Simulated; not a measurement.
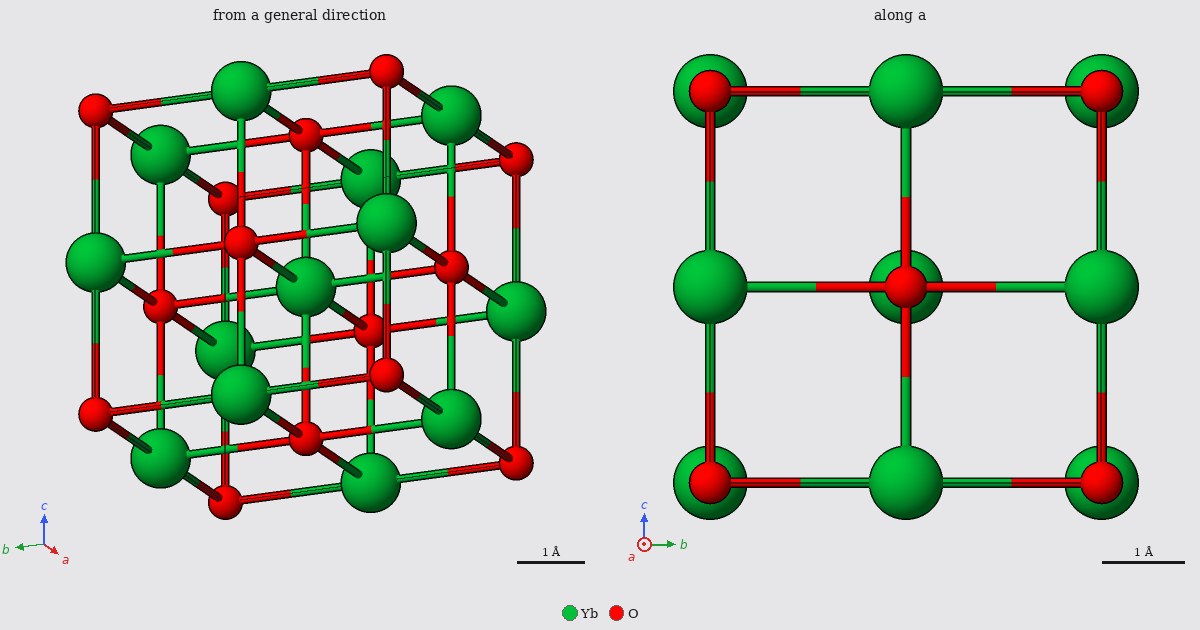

Ball-and-stick drawing of the structure, looking from a general direction and along the a axis. The frame is the conventional unit cell; atoms at its boundary are shown with their periodic copies.

Bonding distances used: O–Yb up to 3.03 Å (cut-off distances).

**Formula?**

YbO. The cell holds 4 Yb, 4 O, counting shared atoms by their share.

**Give the crystal system and centring.**

Face-centred cubic.

**Identify the space group.**

Fm-3m (No. 225), with Yb on 4b and O on 4a.

**Which textbook structure type do you recognise?**

Rock salt (NaCl type).

**Give the coordination environment of Yb.**

Each Yb has six O in an octahedral arrangement at about 2.4 Å.

**Describe the bonded network.**

The bonds build a three-dimensional framework.

The model was built from a structure type known for this compound. Earlier steps of the study may have refined or changed the cell and positions. It went into a calculation with the program.

Time and hardware: the r2SCAN single point behind this (2 atoms in its input) needed 4.8 s of wall time on 2 threads of Arm Neoverse V1, with a peak memory of 0.41 GiB. The host was shared, and the program was a development build.
